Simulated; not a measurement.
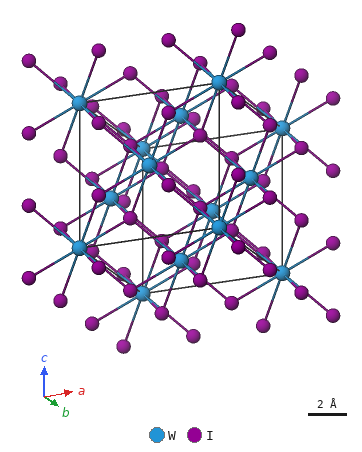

This is the input geometry for a relaxation of crystalline WI₂ (a generated structure, set up in Fm-3m) (coarse preliminary run). The picture is a ball-and-stick view of the conventional cell (4 times the calculation's cell), seen from a free direction. Lengths and directions refer to the drawn axes.

The calculation used DFT PBE, scalar-relativistic, plane waves, PAW.

Input file:
```yaml
crystal:
  lattice:
    - [0.0, 4.04483967, 4.04483967]
    - [4.04483967, 0.0, 4.04483967]
    - [4.04483967, 4.04483967, 0.0]
  atoms:
    - { symbol: W, position: [0.0, 0.0, 0.0] }
    - { symbol: I, position: [0.25, 0.25, 0.25] }
    - { symbol: I, position: [0.75, 0.75, 0.75] }
basis:
  ecutwfc: 420
kpoints:
  mp_grid: { grid: [4, 4, 4] }
hamiltonian:
  xc: pbe
scf:
  occupations: { method: gaussian, width: 0.1 }
  lower_state_search: "off"
output:
  forces: true
  stress: true
  eigenvalues: true
relax:
  adjacent_minimum: "off"
  f_tol: 0.04
  max_steps: 70
  cell: { stress_tol: 0.4 }
```

Launched with:
```bash
dft run input.yaml --threads 1 --pin off --max-ram 2048MiB --backend cpu --events-out ev --progress --plain --runs-dir out
```

What does the optimiser find from here?

Answer. Over 5 accepted moves (6 points after the start) the energy falls by 1089 meV per atom. All forces vanish by symmetry, so only the cell relaxes. The pressure goes from −10.15 to −0.34 GPa. The SCF was repeated once at an unchanged geometry on a basis and grid sized afresh for the cell, which shifted the energy by 1.0 meV per atom at most. No atom moves by more than 0.005 Å relative to the cell. The volume changes by −41.9 %, with a = b = c 8.090 → 6.748 Å (−16.6 %). Some distances before and after: I2–I3 4.045 → 3.374 Å, W1–I2 3.503 → 2.922 Å. The space group stays Fm-3m (No. 225).

The structure at the end:

```xyz
3
Lattice="0.0000 3.3742 3.3742 3.3742 0.0000 3.3742 3.3742 3.3742 0.0000" Properties=species:S:1:pos:R:3 pbc="T T T"
W     6.7485    6.7485    6.7485
I     1.6871    1.6871    1.6871
I     5.0614    5.0614    5.0614
```

The end point in the same view:

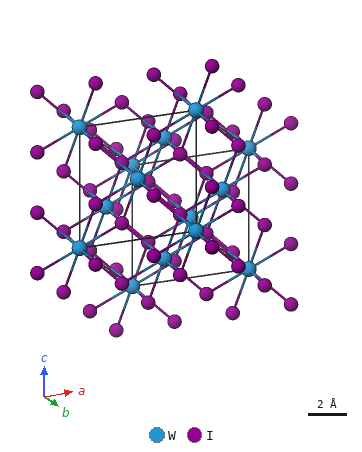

The PBE cell relaxation behind this (3 atoms in its input) took 12 s on one thread of Arm Neoverse V2, with a peak memory of 0.38 GiB. The host was shared with other jobs. The program was a development build.
